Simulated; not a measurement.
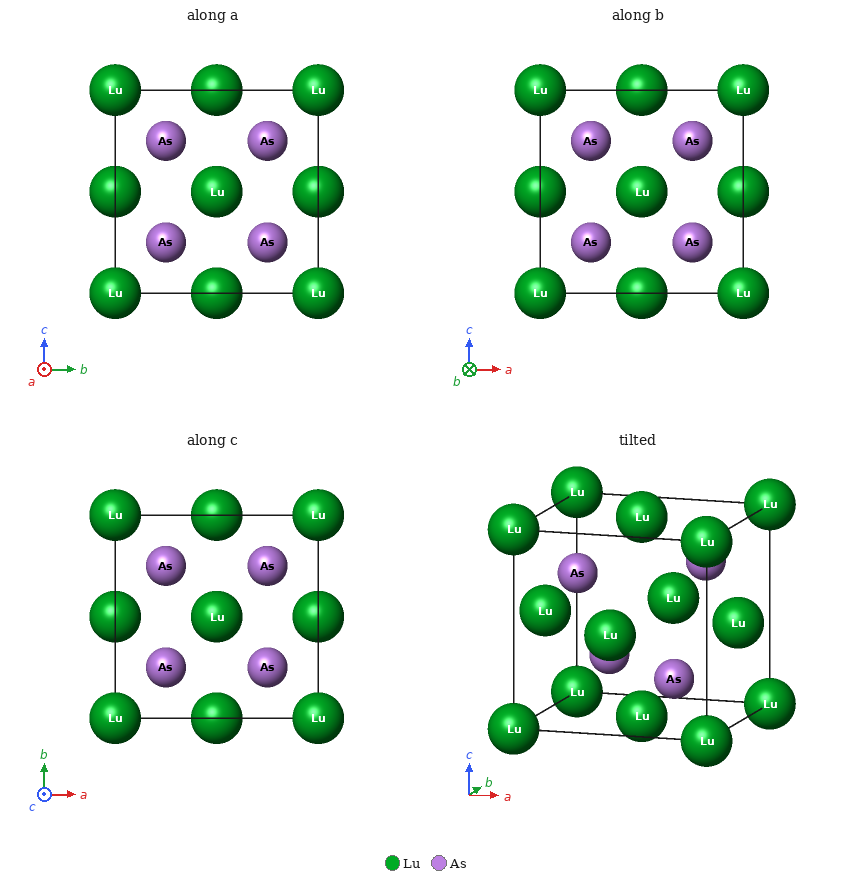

A spheres-only rendering, viewed along the a axis, along the b axis, along the c axis and slightly off an axis. The wireframe shows the conventional unit cell.

Lattice parameters: a = 6.083 Å, b = 6.083 Å, c = 6.083 Å, α = 90.00°, β = 90.00°, γ = 90.00°. Put a along x and b in the xy plane.

### Set out the cell and atoms as a POSCAR file.

```
Lu As
1.0
     6.083    0.000    0.000
     0.000    6.083    0.000
     0.000    0.000    6.083
Lu As
4 4
Direct
  0.0000 0.0000 0.0000
  0.0000 0.5000 0.5000
  0.5000 0.0000 0.5000
  0.5000 0.5000 0.0000
  0.2500 0.2500 0.7500
  0.2500 0.7500 0.2500
  0.7500 0.2500 0.2500
  0.7500 0.7500 0.7500
```

Provenance: a structure type filled with these elements by a generator (whether the compound takes this form wasn't checked). The cell was then strained or its atoms displaced on purpose. It was run through an electronic-structure code as a DFT input.

At this level of theory the cell isn't at rest (compressed, at 9 GPa), so its distances can differ from those at equilibrium, the more so the softer the solid.

Run time: the HSE06 single point behind this (2 atoms in its input) needed 56 s of wall time on 4 threads (processor not recorded). The program was a development build.
